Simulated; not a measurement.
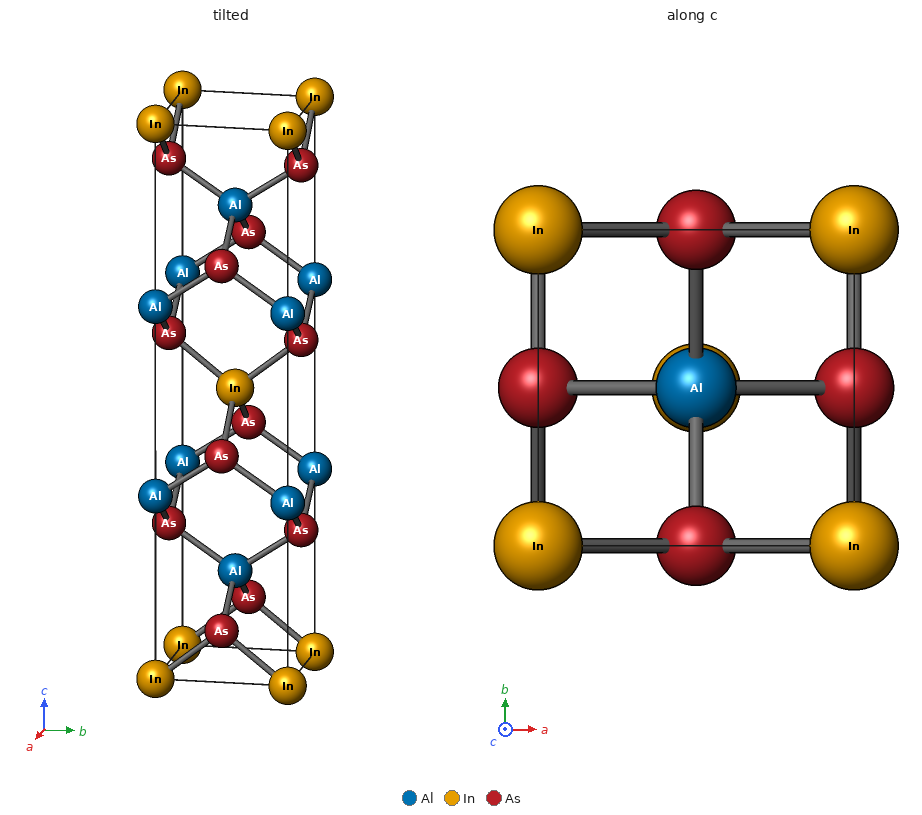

Shown here is a ball-and-stick view of the crystal, taken slightly off an axis and along the c axis. The edges of the conventional unit cell are marked. Cell: a = 4.15 Å, b = 4.15 Å, c = 17.66 Å, α = 90.00°, β = 90.00°, γ = 90.00°.

It derives from a structure type filled with these elements by a generator (whether the compound takes this form wasn't checked). Earlier steps of the study, as a rule a relaxation of our own, may have changed the cell and positions, so they can lie some per cent off the listed ones. The program was used for an electronic-structure calculation on it.

In words:

Answer. Its composition is Al2InAs3. The atoms follow space group I-4m2 (No. 119); the Bravais lattice is body-centred tetragonal. In the cell are 4 Al, 2 In, 6 As, which makes 2 formula units. The coordination shell of Al holds four As in a tetrahedral arrangement at about 2.5 Å. Each In atom has four As in a distorted tetrahedral arrangement at about 2.6 Å around it. As takes two kinds of site: 4f with two Al and two In in a distorted tetrahedral arrangement (about 2.5 Å to Al, 2.6 Å to In); 2d with four Al in a tetrahedral arrangement at about 2.5 Å. The bonds build a three-dimensional framework.

Method used: DFT PBEsol, scalar-relativistic, plane waves, PAW. It ran with an energy cutoff of 420 eV, k-points about 0.21 Å⁻¹ apart, Gaussian smearing of 0.02 eV, no spin polarisation.

Is the electronic structure metallic or gapped?

Answer. A semiconductor at this level, with a gap of 0.76 eV, direct.

How are the electrons shared out in a Bader analysis?

Answer. Al +1.90 e; In +0.71 e; As -1.89 to -1.31 e.

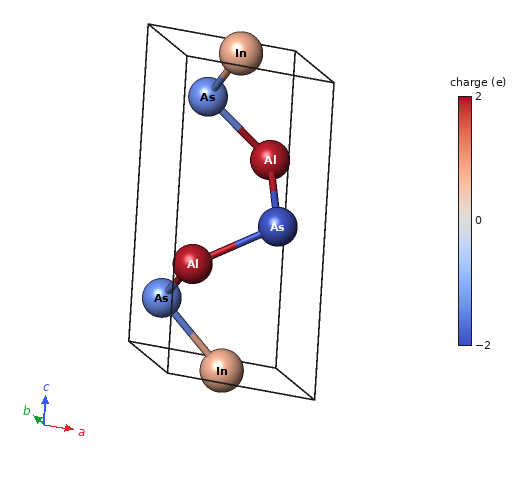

The atoms coloured by those charges. The run's cell of 6 atoms is drawn in a reduced setting, so axes and origin can differ from the first picture.

Can this geometry be taken as optimised?

Answer. No. The largest force is 0.10 eV/Å, on As. The pressure is -2.2 GPa, so the cell would contract.

A run of the PBEsol single point behind this (6 atoms in its input) took 94 s (wall time) on 4 threads of Arm Neoverse V2, with a peak memory of 1.4 GiB. Launch command: `dft run input.yaml --threads 4 --pin off --max-ram 8192MiB --backend cpu --events-out ev --progress --plain --runs-dir out`. The host was shared, and the program was a development build.
